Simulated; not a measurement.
## Rb: 5 runs along one coordinate

System: Rb (Fd-3m, 2 atoms in the cell).
Method: DFT, PBEsol, plane waves (420 eV) with PAW, scalar-relativistic, no spin polarisation.

The 5 runs differ only in the geometry, by an even scaling of the cell at fixed fractional positions.

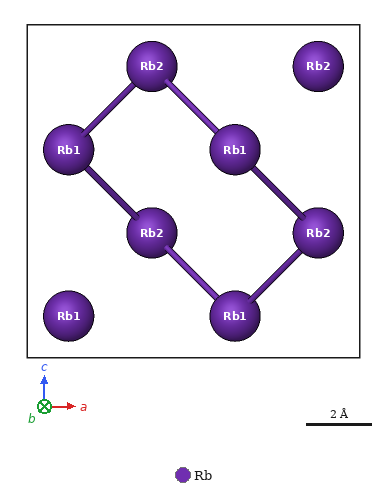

Figure 1. The structure of run 3 (ball-and-stick view of the cell 4 times as large as that of the calculation, set on its symmetry axes, along the b axis; atoms are numbered from 1 in the order of the input).

### Input of run 3
```yaml
crystal:
  lattice:
    - [0.0, 5.1406852071, 5.1406852071]
    - [5.1406852071, 0.0, 5.1406852071]
    - [5.1406852071, 5.1406852071, 0.0]
  atoms:
    - { symbol: Rb, position: [0.125, 0.125, 0.125] }
    - { symbol: Rb, position: [0.875, 0.875, 0.875] }
hamiltonian:
  xc: pbesol
  pseudopotentials:
    kind: paw
    paw:
      Rb: "pseudopotentials/Rb.paw"
basis:
  ecutwfc: 420
  fft_grid_basis: typed
kpoints:
  mp_grid: { grid: [6, 6, 6], shift: [0, 0, 0] }
magnetization:
  spin_polarized: false
scf:
  occupations: { method: fermi_dirac, width: 0.1 }
  lower_state_search: "off"
output:
  stress: true
```

Lattice vectors (Å) and fractional positions of run 3:
```
   0.000000    5.140685    5.140685
   5.140685    0.000000    5.140685
   5.140685    5.140685    0.000000
Rb  0.125000  0.125000  0.125000
Rb  0.875000  0.875000  0.875000
```

Run 4 differs from it as follows:
```diff
-    - [0.0, 5.1406852071, 5.1406852071]
-    - [5.1406852071, 0.0, 5.1406852071]
-    - [5.1406852071, 5.1406852071, 0.0]
+    - [0.0, 5.2057640804, 5.2057640804]
+    - [5.2057640804, 0.0, 5.2057640804]
+    - [5.2057640804, 5.2057640804, 0.0]
```

### Results, with one run withheld

```tsv
run	volume per atom (Å³)	free energy per atom, from the lowest run given (meV)	pressure (GPa)
1	125.401	0.79	0.05
2	130.626	0.00	0.00
3	135.851	0.61	−0.04
4	141.076	?	?
5	146.301	5.19	−0.10
```

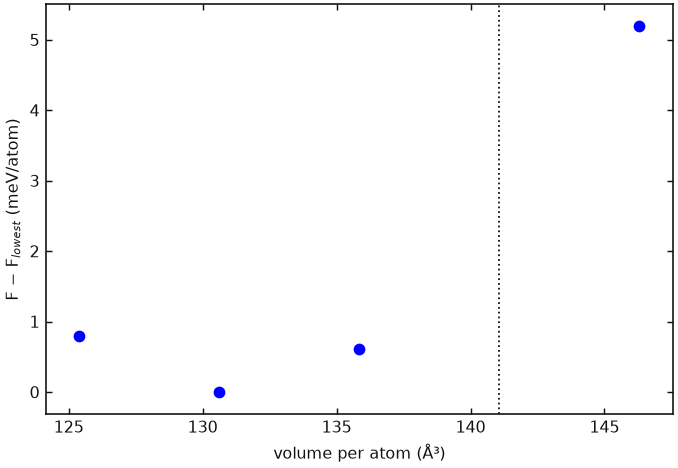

Figure 2. Free energy per atom of the runs given; the dotted line marks run 4.

Fit the runs given and predict run 4.

A quadratic polynomial in V^(−2/3) (the Birch–Murnaghan form), fitted to the 4 runs given, misses them by at most 0.01 meV per atom. With x = V^(−2/3) − 0.03815 Å⁻², it reads F = 0.28186 − 882.36 x + 6.6438e+05 x² (meV per atom). At run 4 it gives 2.42 meV per atom, and the run itself gives 2.40. The slope of the fit gives a pressure −dF/dV of −0.07 GPa there, and the run prints −0.07 GPa. The fit has its minimum at 130.773 Å³ per atom, where V d²F/dV² gives 1.09 GPa: the bulk modulus at this level, since symmetry fixes the shape and the positions.

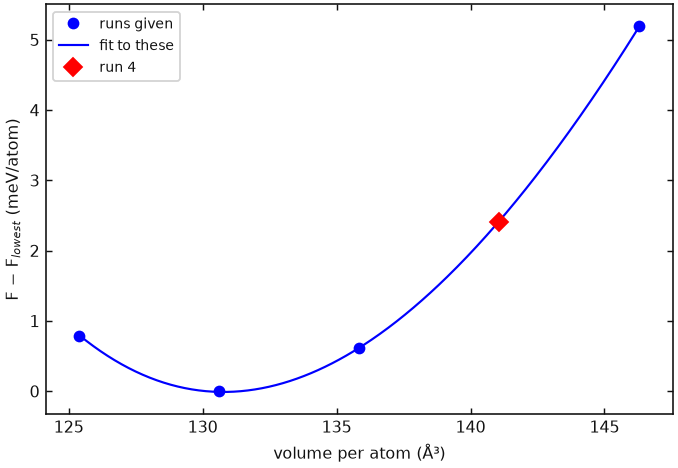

Figure 3. The fit and the withheld run.

### Output, shortened to warnings, some set-up lines, iterations and results (run 4)
```
Warning: [file] the record states the generating functional pbe (its physics header spells it `PBE`), which answers neither for hamiltonian.xc's functional nor for the pbesol family's — results may be inconsistent (PPs are generated against a specific XC)
Basis set: ecut = 420 eV, 5577 PW (Γ)
Symmetry: 48 space group operations
k-points: 16 of 216
Initial density: superposition of atomic densities (neutral atoms: chi_scale 0, normalization atom), corrected by the library's trained network
[...]
SCF iter   1: F=—  HF=-6433.441338 eV  |F-HF|=—  |Δ(HF+E_count)|=         —  Δρ=6.05e-4  dr2=1.83e-3  ethr=1.77e-3  ⟨swp⟩=7.0  Hψ=1354  notcnv=0
SCF iter   2: F=—  HF=-6433.442095 eV  |F-HF|=—  |Δ(HF+E_count)|=   7.58e-4  Δρ=2.75e-4  dr2=5.76e-4  ethr=1.01e-5  ⟨swp⟩=2.1  Hψ=469  notcnv=0
SCF iter   3: F=—  HF=-6433.442622 eV  |F-HF|=—  |Δ(HF+E_count)|=   5.26e-4  Δρ=1.47e-4  dr2=3.07e-4  ethr=3.20e-6  ⟨swp⟩=2.0  Hψ=229  notcnv=0
SCF iter   4: F=—  HF=-6433.442730 eV  |F-HF|=—  |Δ(HF+E_count)|=   1.09e-4  Δρ=1.16e-4  dr2=1.53e-4  ethr=1.71e-6  ⟨swp⟩=1.9  Hψ=225  notcnv=0
SCF iter   5: F=—  HF=-6433.442739 eV  |F-HF|=—  |Δ(HF+E_count)|=   9.18e-6  Δρ=4.36e-5  dr2=1.91e-5  ethr=8.48e-7  ⟨swp⟩=2.0  Hψ=228  notcnv=0
SCF iter   6: F=—  HF=-6433.442701 eV  |F-HF|=—  |Δ(HF+E_count)|=   3.86e-5  Δρ=1.80e-5  dr2=2.35e-6  ethr=1.06e-7  ⟨swp⟩=1.1  Hψ=216  notcnv=0
SCF iter   7: F=—  HF=-6433.442701 eV  |F-HF|=—  |Δ(HF+E_count)|=   1.56e-7  Δρ=5.88e-6  dr2=2.73e-7  ethr=1.30e-8  ⟨swp⟩=2.9  Hψ=339  notcnv=0
SCF iter   8: F=-6433.442701 eV  HF=-6433.442701 eV  |F-HF|=7.00e-10  |Δ(HF+E_count)|=   2.20e-8  Δρ=1.04e-6  dr2=4.19e-9  ethr=5.56e-10  ⟨swp⟩=4.6  Hψ=732  notcnv=0
SCF 1 converged in 8 iterations: F = -6433.442701 eV  dr2 = 4.19e-9
SCF converged after 8 iterations
Free energy (F): -6433.442701 eV
Harris-Foulkes:  -6433.442701 eV  (|F-HF|=7.00e-10)
Internal energy: -6433.387468 eV  (E = F + TS)
E sigma→0 (E₀):  -6433.415084 eV
Entropy (-TS):   -0.055233 eV (-27.616 meV/atom)
Fermi energy:    0.469788 eV
--- Per-component energies (eV) ---
  E_band       = -270.304849
  E_kinetic    = 380.536686
  E_local      = -1678.425728  (includes V_loc(G=0)·N_el)
  E_nonlocal   = 350.548026
  E_hartree    = 510.299984
  E_xc         = -254.544135
  E_vxc        = -267.291812  (∫ρ·V_xc dr)
  E_paw        = -5138.583324  (= ΣΔE_a)
  E_vpaw       = -76.274452  (= ΣTr[D̂ρ^β])
  E_aug_tail   = -0.000002  (compensation charges beyond the density's cutoff)
  E_ewald      = -603.466317
  E_core_change = 0.247341  (= ΣΔE_core)
  E_smearing   = -0.055233  (= −TS)
  E_closure    = -0.000000  (closes the sum)
  Σ components = -6433.442701   (vs F -6433.442701, Δ=0.00e0)
--- Stress (GPa, compression-positive) ---
       -0.071093       0.000000      -0.000000
        0.000000      -0.071093       0.000000
       -0.000000       0.000000      -0.071093
  P = ⅓ Tr σ = -0.0711 GPa (-0.711 kbar)
```

Warnings of the run: the PAW datasets were made with another functional.

Cost: 5 timed runs behind this (PBEsol equation of state; inputs of 2 atoms) took 1.4 to 1.9 s of wall time each (median 1.6 s), on 2 threads of Intel Xeon Platinum 8259CL (Skylake/Cascade Lake). The hosts were shared, so the times are rough. The program was a development build.
